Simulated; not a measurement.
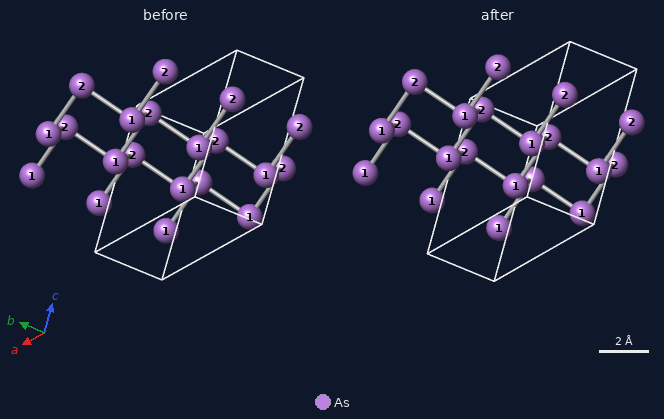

The structure of a crystal of As (built on the O_12 type) before (left) and after (right) a relaxation, at one scale.

The picture is a ball-and-stick view of the conventional cell (2 times the calculation's cell), repeated 1 × 2 × 1 with one cell outlined, seen from a free direction. Lengths and directions refer to the drawn axes.

Case: O type (C2/m, No. 12).

Level of theory: DFT PBE, scalar-relativistic, plane waves, PAW. Settings: plane-wave cutoff 420 eV; k-point mesh 10 × 10 × 6; occupations gaussian; smearing width 0.02 eV; no spin polarisation; cell and atoms relaxed; force threshold 0.01 eV/Å; at most 80 steps.

Question: Summarise the run.

Answer: The largest moves relative to the cell, 0.043 Å, are those of As1 and As2. As2 goes along −c. The drawn cell changes as follows: a 6.265 → 6.248 Å (−0.3 %), b 3.616 → 3.607 Å (−0.3 %), c 6.314 → 6.683 Å (+5.8 %), β 114.6° → 114.4°; the volume changes by +5.5 %. The space group stays C2/m (No. 12). After 7 accepted moves (9 points after the start) the energy has fallen by 1.4 meV per atom. The largest force component goes from 0.02 to 0.0065 eV/Å. Pressure: −0.03 GPa at the start and 0.00 GPa at the end. The line search rejected the trial step at point 6 of the run, counted from 0. At 1 point the geometry stayed and the basis and grid were re-selected for the new cell (energy shift of 0.3 meV per atom at most each time).

The PBE cell relaxation behind this (2 atoms in its input) took 64 s of wall time on one thread (processor not recorded). The program was a development build.
